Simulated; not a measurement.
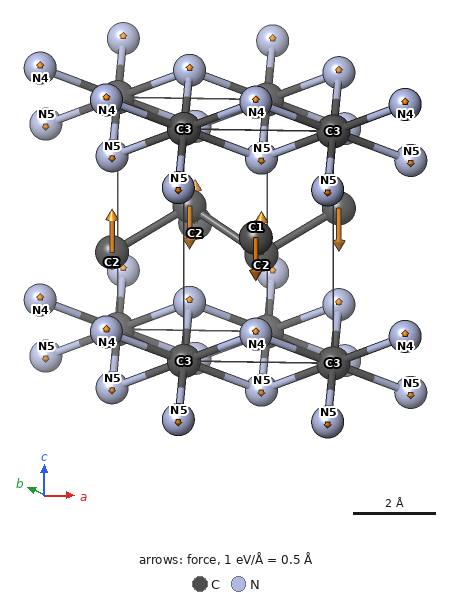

Starting geometry of solid C₃N₂ (a generated structure, set up in P-3m1) (coarse preliminary run) with the computed forces as orange arrows. Style: ball-and-stick. Shown: the cell of the calculation, from a free direction.

The calculation used DFT PBE, scalar-relativistic, plane waves, PAW.

The input:
```yaml
crystal:
  lattice:
    - [3.66307192, 0.0, 0.0]
    - [-1.83153596, 3.17231334, 0.0]
    - [0.0, 0.0, 5.84355343]
  atoms:
    - { symbol: C, position: [0.33333333, 0.66666667, 0.580275], spin: 1.0 }
    - { symbol: C, position: [0.66666667, 0.33333333, 0.419725], spin: 1.0 }
    - { symbol: C, position: [0.0, 0.0, 0.0], spin: 1.0 }
    - { symbol: "N", position: [0.33333333, 0.66666667, 0.16483299], spin: 1.0 }
    - { symbol: "N", position: [0.66666667, 0.33333333, 0.83516701], spin: 1.0 }
basis:
  ecutwfc: 420
kpoints:
  mp_grid: { grid: [6, 6, 4] }
hamiltonian:
  xc: pbe
scf:
  occupations: { method: gaussian, width: 0.1 }
  lower_state_search: "off"
output:
  forces: true
  stress: true
  eigenvalues: true
  populations: true
magnetization:
  spin_polarized: true
relax:
  adjacent_minimum: "off"
  f_tol: 0.04
  max_steps: 70
  cell: { stress_tol: 0.4 }
```

Command:
```bash
dft run input.yaml --threads 1 --pin off --max-ram 2560MiB --backend cpu --events-out ev --progress --plain --runs-dir out
```

Is this structure relaxed? If not, where do the atoms go?

Answer. It isn't relaxed: the largest force vector, on C atoms, is 2.21 eV/Å. The atoms end up moving mostly along the starting forces (cosine between the two patterns 0.99). The largest moves relative to the cell, 0.68 Å, are those of C1 and C2. C2 goes along +c. Largest moves by element: C 0.68 Å, N 0.02 Å. Cell: a = b 3.663 → 2.529 Å (−31.0 %), c 5.844 → 5.155 Å (−11.8 %). Volume −58.0 %. Near-neighbour distances that change, for instance: C1–N4 2.428 → 1.448 Å, C1–C2 2.314 → 1.553 Å, C3–N4 2.324 → 1.697 Å. New near contacts form: C1–N4 (2.43 → 1.45 Å), C2–N5 (2.43 → 1.45 Å). The space group stays P-3m1 (No. 164). After 10 accepted moves (13 points after the start) the energy has fallen by 3686 meV per atom. The largest force component goes from 2.2 to 0.011 eV/Å. The pressure goes from −30.42 to 0.05 GPa. The line search rejected the trial step at point 7 of the run, counted from 0. At 2 points the geometry stayed and the basis and grid were re-selected for the new cell (energy shift of 4.4 meV per atom at most each time). The program noted that the starting moments weren't kept. Cost: 59 s on 1 thread of Arm Neoverse V1, with other jobs on the host, peak memory 0.34 GiB.
